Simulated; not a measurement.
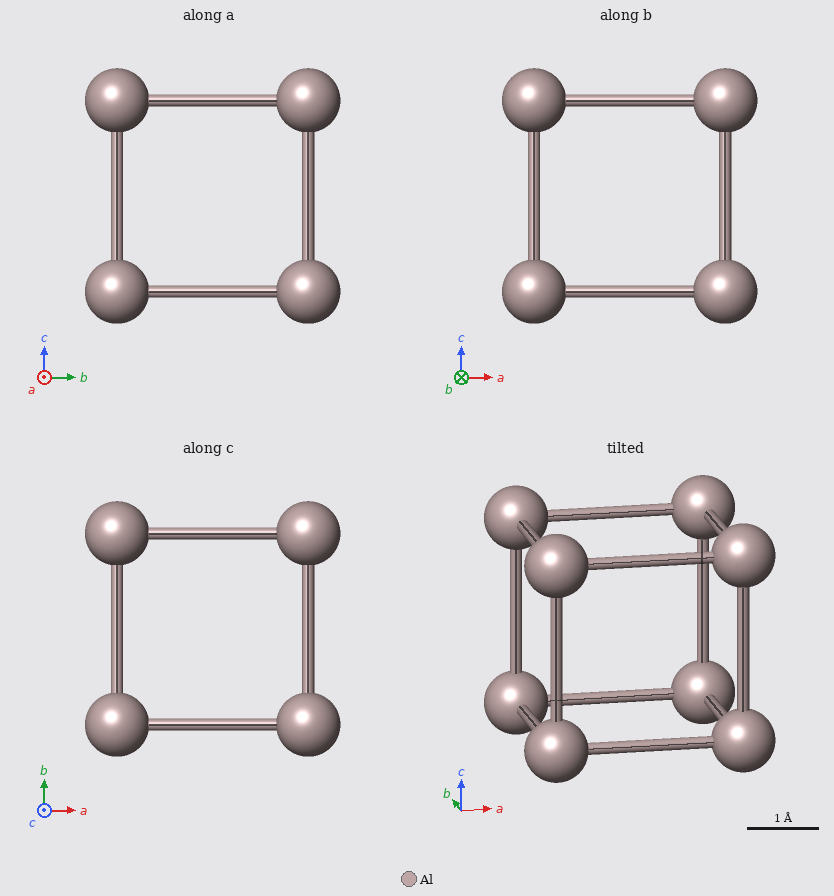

View along the a axis, along the b axis, along the c axis and slightly off an axis, drawn as a ball-and-stick model. The outline marks the conventional unit cell.

Lattice parameters: a = 2.7010 Å, b = 2.7010 Å, c = 2.7010 Å, α = 90.000°, β = 90.000°, γ = 90.000°.

Question: Put the structure into a CIF in P1 with every atom of the cell.

Answer:
```cif
data_structure
_symmetry_space_group_name_H-M 'P 1'
_symmetry_Int_Tables_number 1
_cell_length_a 2.7010
_cell_length_b 2.7010
_cell_length_c 2.7010
_cell_angle_alpha 90.000
_cell_angle_beta 90.000
_cell_angle_gamma 90.000
_cell_volume 19.70
loop_
_atom_site_label
_atom_site_type_symbol
_atom_site_fract_x
_atom_site_fract_y
_atom_site_fract_z
_atom_site_occupancy
Al1 Al 0.0000 0.0000 0.0000 1
```

The model was built from a structure type filled with this element by a generator (whether the element takes this form wasn't checked). Earlier steps of the study may have refined or changed the cell and positions. The program was used for an electronic-structure calculation on it.
